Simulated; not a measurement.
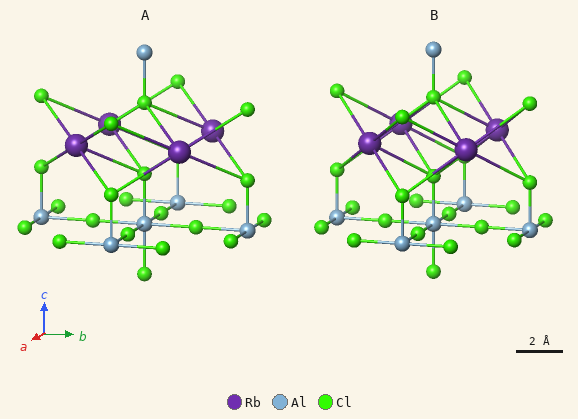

Two geometries of a crystal of RbAlCl$_{4}$ (a generated structure, set up in P4/mmm) (coarse preliminary run), drawn at one scale. One is the start of a relaxation, the other its converged end. The picture is a ball-and-stick view of the atoms within 5.8 Å of the atom that moves most (axes of the cell of the calculation), seen slightly off an axis.

These are results of an electronic-structure code, DFT PBE, scalar-relativistic, plane waves, PAW, not measurements. Settings: plane-wave cutoff 420 eV; k-point mesh 4 × 4 × 2; occupations gaussian; smearing width 0.1 eV; no spin polarisation; cell and atoms relaxed; force threshold 0.04 eV/Å; at most 70 steps.

Question: Which of the two is the end point?

Answer: Structure A is the relaxed one. After 4 accepted moves (5 points after the start) the energy has fallen by 116 meV per atom. Largest force component: 2.2 eV/Å at the start, 0.008 eV/Å at the end. Pressure: 7.48 GPa at the start and 0.01 GPa at the end. The SCF was repeated once at an unchanged geometry on a basis and grid sized afresh for the cell, which shifted the energy by 0.3 meV per atom at most. The largest moves relative to the cell, 0.15 Å, are those of Cl atoms. Rb and Al stay in place. Cell: a = b 4.471 → 4.779 Å (+6.9 %), c 7.858 → 7.723 Å (−1.7 %). Volume +12.3 %. Near-neighbour distances that change, for instance: Al–Cl 2.235 → 2.389 Å, Cl–Rb 3.627 → 3.739 Å, Al–Cl 2.151 → 2.261 Å. Bond angles that change, for instance: Rb–Cl–Rb 121.3° → 129.3°, Rb–Cl–Al 119.4° → 115.3°, Rb–Cl–Rb 76.1° → 79.4°. The space group stays P4/mmm (No. 123).

Cost: the PBE cell relaxation behind this (6 atoms in its input) needed 9.2 s on one thread of AMD EPYC 9R14 (Zen 4), with a peak memory of 0.45 GiB. Command: `dft run input.yaml --threads 1 --pin off --max-ram 2048MiB --backend cpu --events-out ev --progress --plain --runs-dir out`. The host was shared, and the program was a development build.
